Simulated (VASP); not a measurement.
Electronic-structure run, with input and output: AlN (part 2 of 2)

The same run, continued: AlN (8 atoms in the cell); Kohn-Sham DFT of a periodic cell, PBE, VASP PAW PBE potentials, recommended, no spin polarisation (VASP 6.6.1); cutoff 520 eV, 8×5×5 k-mesh, Gaussian smearing of 0.02 eV. The structure was built on a prototype by a generator; it need not be a known phase.

Geometry of the input (Å; fractional positions):
```
3.0866  0.0000  0.0000
0.0000  5.0003  0.0000
0.0000  0.0000  5.4468
Al 0.0000  0.0017  0.3341
Al 0.5000  0.0017  0.8341
Al 0.5000  0.5017  0.1659
Al 0.0000  0.5017  0.6659
N  0.0000  0.6203  0.3349
N  0.5000  0.6203  0.8349
N  0.5000  0.1203  0.1651
N  0.0000  0.1203  0.6651
```

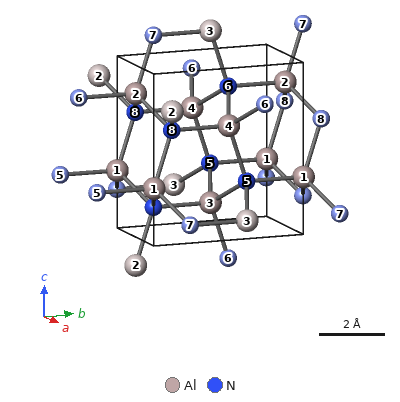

Figure 1. The structure (ball-and-stick view of the cell of the calculation, seen slightly off an axis; neighbours outside the cell are drawn fainter; atoms are numbered from 1 in the order of the input). An atom can appear more than once, as a periodic image.

## Parts of OUTCAR, continued
```
   k-points           NKPTS =     45   k-points in BZ     NKDIM =     45   number of bands    NBANDS=     26
   number of dos      NEDOS =    301   number of ions     NIONS =      8
   total plane-waves  NPLWV =  40320
   dimension x,y,z NGX =    24 NGY =   40 NGZ =   42
   dimension x,y,z NGXF=    48 NGYF=   80 NGZF=   84
   ions per type =               4   4
   NGX,Y,Z   is equivalent  to a cutoff of  12.93, 13.30, 12.82 a.u.
   NGXF,Y,Z  is equivalent  to a cutoff of  25.85, 26.60, 25.64 a.u.
 SYSTEM =  AlN
   PREC   = accura    normal or accurate (medium, high low for compatibility)
   ISTART =      0    job   : 0-new  1-cont  2-samecut
   ICHARG =      2    charge: 1-file 2-atom 10-const
   ISPIN  =      1    spin polarized calculation?
   LNONCOLLINEAR =      F non collinear calculations
   LSORBIT =      F    spin-orbit coupling
   LASPH  =      T    aspherical Exc in radial PAW
   ENCUT  =  520.0 eV  38.22 Ry    6.18 a.u.   5.74  9.30 10.13*2*pi/ulx,y,z
   NELM   =    100;   NELMIN=  2; NELMDL= -5     # of ELM steps
   EDIFF  = 0.1E-05   stopping-criterion for ELM
   LREAL  =      F    real-space projection
   EDIFFG = 0.1E-04   stopping-criterion for IOM
   NSW    =      0    number of steps for IOM
   IBRION =     -1    ionic relax: 0-MD 1-quasi-New 2-CG
   NFREE  =      0    steps in history (QN), initial steepest desc. (CG)
   ISIF   =      2    stress and relaxation
   ISYM   =      2    0-nonsym 1-usesym 2-fastsym
   POTIM  = 0.5000    time-step for ionic-motion
   TEBEG  =    0.0;   TEEND  =   0.0 temperature during run
   PSTRESS=    0.0 pullay stress
   NELECT =      32.0000    total number of electrons
   NUPDOWN=      -1.0000    fix difference up-down
   EMIN   =  10.00;   EMAX   =-10.00  energy-range for DOS
   EFERMI =   0.00;   METHOD = LEGACY
   ISMEAR =     0;   SIGMA  =   0.02  broadening in eV -4-tet -1-fermi 0-gaus
   EFERMI_NEDOS =   21; number of points for ismear=-14 and -15
   IALGO  =     38    algorithm
   IMIX   =      4    mixing-type and parameters
     AMIX     =   0.40;   BMIX     =  1.00
     AMIX_MAG =   1.60;   BMIX_MAG =  1.00
  volume/ion in A,a.u.               =      10.51        70.91
  Fermi-wavevector in a.u.,A,eV,Ry     =   1.186460  2.242084 19.152750  1.407687
  Thomas-Fermi vector in A             =   2.322632
   LORBIT       =      0    0 simple, 1 ext, 2 COOP (PROOUT), +10 PAW based schemes
   GGA     = PE    functional components
   LHFCALC =     F    Hartree Fock is set to
   AEXX    =    0.0000 exact exchange contribution
   IVDW    =     0    specifies the selected vdW correction
   LEPSILON=     F    determine dielectric tensor
   LRPA    =     F    only Hartree local field effects (RPA)
 non-spin polarized calculation
 Gauss-broadening in eV      SIGMA  =   0.02
  energy-cutoff  :      520.00
  volume of cell :       84.06
 maximum number of plane-waves:      2290
 NGX is ok and might be reduce to    24
   NGX = 11   NGY = 19   NGZ = 21

 number of electron      31.9999998 magnetization

 Free energy of the ion-electron system (eV)
  ---------------------------------------------------
  ext. energy  EPLUGINS =         0.00000000
  ---------------------------------------------------
  free energy    TOTEN  =       -59.54182016 eV

  energy without entropy =      -59.54182016  energy(sigma->0) =      -59.54182016

 E-fermi :   6.2128     XC(G=0): -10.8835     alpha+bet :-15.8137

 val. band max:        6.0815663957   @ k =   0.0000   0.0000   0.0000
 cond. band min:      10.2393732565   @ k =   0.0000   0.0000   0.0000
 fundamental gap:      4.1578068608
 Fermi energy:         6.2127560936

 k-point     1 :       0.0000    0.0000    0.0000
  band No.  band energies     occupation
      1      -9.0562      2.00000
      2      -7.1443      2.00000
      3      -6.9387      2.00000
      4      -6.4531      2.00000
      5       0.1207      2.00000
      6       0.6279      2.00000
      7       1.8803      2.00000
      8       2.7213      2.00000
      9       4.1680      2.00000
     10       4.2795      2.00000
     11       5.1570      2.00000
     12       5.3302      2.00000
     13       5.5169      2.00000
     14       5.8226      2.00000
     15       5.9506      2.00000
     16       6.0816      2.00000
     17      10.2394      0.00000
     18      11.9420      0.00000
     19      12.0623      0.00000
     20      12.7063      0.00000
     21      14.3435      0.00000
     22      16.2697      0.00000
     23      16.6269      0.00000
     24      17.0644      0.00000
     25      17.2204      0.00000
     26      17.4085      0.00000

 k-point     2 :       0.1250    0.0000    0.0000
  band No.  band energies     occupation
      1      -8.9052      2.00000
      2      -7.0469      2.00000
      3      -6.8523      2.00000
      4      -6.4389      2.00000
      5       0.3008      2.00000
      6       0.7814      2.00000
      7       2.0043      2.00000
      8       2.8696      2.00000
      9       3.5603      2.00000
     10       4.2475      2.00000
     11       4.6921      2.00000
     12       4.8867      2.00000
     13       4.9776      2.00000
     14       5.3495      2.00000
     15       5.7747      2.00000
     16       6.0195      2.00000
     17      10.8989      0.00000
     18      11.7905      0.00000
     19      12.8891      0.00000
     20      13.2708      0.00000
     21      14.7516      0.00000
     22      16.0449      0.00000
     23      16.1479      0.00000
     24      16.3850      0.00000
     25      16.9754      0.00000
     26      17.5421      0.00000

 k-point     3 :       0.2500    0.0000    0.0000
  band No.  band energies     occupation
      1      -8.4752      2.00000
      2      -6.7914      2.00000
      3      -6.6326      2.00000
      4      -6.4590      2.00000
      5       0.8246      2.00000
      6       1.1630      2.00000
      7       2.2814      2.00000
      8       2.5426      2.00000
      9       3.2949      2.00000
     10       3.4764      2.00000
     11       3.6268      2.00000
     12       3.9548      2.00000
     13       4.0776      2.00000
     14       4.8078      2.00000
     15       5.4973      2.00000
     16       5.7898      2.00000
     17      11.3087      0.00000
     18      12.0898      0.00000
     19      14.2031      0.00000
     20      14.2734      0.00000
     21      14.6976      0.00000
     22      15.0446      0.00000
     23      15.4722      0.00000
     24      15.8790      0.00000
     25      17.1997      0.00000
     26      17.7430      0.00000

 k-point     4 :       0.3750    0.0000    0.0000
  band No.  band energies     occupation
      1      -7.8454      2.00000
      2      -6.6710      2.00000
      3      -6.4934      2.00000
      4      -6.4006      2.00000
      5       1.2974      2.00000
      6       1.6334      2.00000
      7       2.2191      2.00000
      8       2.3292      2.00000
      9       2.4469      2.00000
     10       2.4531      2.00000
     11       3.5038      2.00000
     12       3.6981      2.00000
     13       3.9328      2.00000
     14       4.1171      2.00000
     15       4.9680      2.00000
     16       5.3312      2.00000
     17      11.1636      0.00000
     18      13.0147      0.00000
     19      13.1586      0.00000
     20      14.3252      0.00000
     21      14.4870      0.00000
     22      15.3553      0.00000
     23      15.5689      0.00000
     24      15.8002      0.00000
     25      16.8450      0.00000
     26      17.2989      0.00000

 k-point     5 :       0.5000    0.0000    0.0000
  band No.  band energies     occupation
      1      -7.1724      2.00000
      2      -7.1724      2.00000
      3      -6.3272      2.00000
      4      -6.3272      2.00000
      5       1.4948      2.00000
      6       1.4948      2.00000
      7       2.0215      2.00000
      8       2.0215      2.00000
      9       2.6096      2.00000
     10       2.6096      2.00000
     11       3.2366      2.00000
     12       3.2366      2.00000
     13       4.2759      2.00000
     14       4.2759      2.00000
     15       4.6659      2.00000
     16       4.6659      2.00000
     17      11.7766      0.00000
     18      11.7766      0.00000
     19      13.8311      0.00000
     20      13.8311      0.00000
     21      14.9147      0.00000
     22      14.9147      0.00000
     23      15.7942      0.00000
     24      15.7942      0.00000
     25      16.8095      0.00000
     26      16.8095      0.00000

 [... the levels of 18 k-points are left out ...]

 k-point    24 :       0.3750    0.2000    0.2000
  band No.  band energies     occupation
      1      -7.6452      2.00000
      2      -6.8063      2.00000
      3      -6.5388      2.00000
      4      -6.4426      2.00000
      5       1.0002      2.00000
      6       1.2538      2.00000
      7       1.7668      2.00000
      8       2.1287      2.00000
      9       2.4593      2.00000
     10       2.9468      2.00000
     11       3.8197      2.00000
     12       3.9606      2.00000
     13       4.0910      2.00000
     14       4.7633      2.00000
     15       5.0573      2.00000
     16       5.3921      2.00000
     17      11.7139      0.00000
     18      12.0476      0.00000
     19      12.9000      0.00000
     20      13.6202      0.00000
     21      14.5184      0.00000
     22      14.7886      0.00000
     23      15.4759      0.00000
     24      16.1732      0.00000
     25      16.9118      0.00000
     26      17.1231      0.00000

 [... further k-points ...]

------------------------ aborting loop because EDIFF is reached ----------------------------------------

  FORCE on cell =-STRESS in cart. coord.  units (eV):
  Direction    XX          YY          ZZ          XY          YZ          ZX
  --------------------------------------------------------------------------------------
  -------------------------------------------------------------------------------------
  Total        2.5396985      1.0381005      0.0478947      0.0000000      0.0000000      0.0000000
  in kB       48.4035953     19.7849455      0.9128145      0.0000000      0.0000000      0.0000000
  external PRESSURE =      23.0337851 kB  Pullay stress =       0.0000000 kB

 VOLUME and BASIS-vectors are now :
 -----------------------------------------------------------------------------
  energy-cutoff  :      520.00
  volume of cell :       84.06
      direct lattice vectors                 reciprocal lattice vectors
     3.086582290  0.000000000  0.000000000     0.323982938  0.000000000  0.000000000
     0.000000000  5.000263309  0.000000000     0.000000000  0.199989468  0.000000000
     0.000000000  0.000000000  5.446837030     0.000000000  0.000000000  0.183592789

 POSITION                                       TOTAL-FORCE (eV/Angst)
 -----------------------------------------------------------------------------------
      0.00000      0.00844      1.81971         0.000000      0.001532     -0.008123
      1.54329      0.00844      4.54313         0.000000      0.001532     -0.008123
      1.54329      2.50858      0.90370         0.000000      0.001532      0.008123
      0.00000      2.50858      3.62712        -0.000000      0.001532      0.008123
      0.00000      3.10172      1.82429        -0.000000     -0.001532      0.001236
      1.54329      3.10172      4.54771         0.000000     -0.001532      0.001236
      1.54329      0.60159      0.89913        -0.000000     -0.001532     -0.001236
      0.00000      0.60159      3.62255        -0.000000     -0.001532     -0.001236
 -----------------------------------------------------------------------------------
    total drift:                                0.000000      0.000679      0.000001

  FREE ENERGIE OF THE ION-ELECTRON SYSTEM (eV)
  ---------------------------------------------------
  free  energy   TOTEN  =       -59.5418201553 eV

  energy  without entropy=      -59.5418201553  energy(sigma->0) =      -59.54182016
```

## CONTCAR
```
AlN
   1.00000000000000
     3.0865822895999999    0.0000000000000000    0.0000000000000000
     0.0000000000000000    5.0002633091000002    0.0000000000000000
     0.0000000000000000    0.0000000000000000    5.4468370301000002
  Al              N
     4     4
Direct
     0.0000000000000000    0.0016886125632922    0.3340862924413628
     0.5000000000000000    0.0016886125632922    0.8340862924413628
     0.5000000000000000    0.5016886125632922    0.1659137075586372
     0.0000000000000000    0.5016886125632922    0.6659137075586372
     0.0000000000000000    0.6203113874367077    0.3349264424912164
     0.5000000000000000    0.6203113874367077    0.8349264424912164
     0.5000000000000000    0.1203113874367077    0.1650735575087836
     0.0000000000000000    0.1203113874367077    0.6650735575087836

  0.00000000E+00  0.00000000E+00  0.00000000E+00
  0.00000000E+00  0.00000000E+00  0.00000000E+00
  0.00000000E+00  0.00000000E+00  0.00000000E+00
  0.00000000E+00  0.00000000E+00  0.00000000E+00
  0.00000000E+00  0.00000000E+00  0.00000000E+00
  0.00000000E+00  0.00000000E+00  0.00000000E+00
  0.00000000E+00  0.00000000E+00  0.00000000E+00
  0.00000000E+00  0.00000000E+00  0.00000000E+00
```

## Results in brief

- outcome: converged
- space group (tolerance 0.01 Å): Cmc2₁ (36)
- electrons treated: 32
- free energy: −59.5418 eV
- gap on the k-point mesh: 4.16 eV
- gap on the band path: 4.16 eV
- pressure: 2.30 GPa
- largest force (length of the vector): 0.008 eV/Å
- wall time: 64 s (CPU time 8.4 min)
- peak memory: 0.29 GiB

Hardware: 8 MPI ranks of Intel Xeon Platinum 8488C (Sapphire Rapids). The host was shared with other jobs.
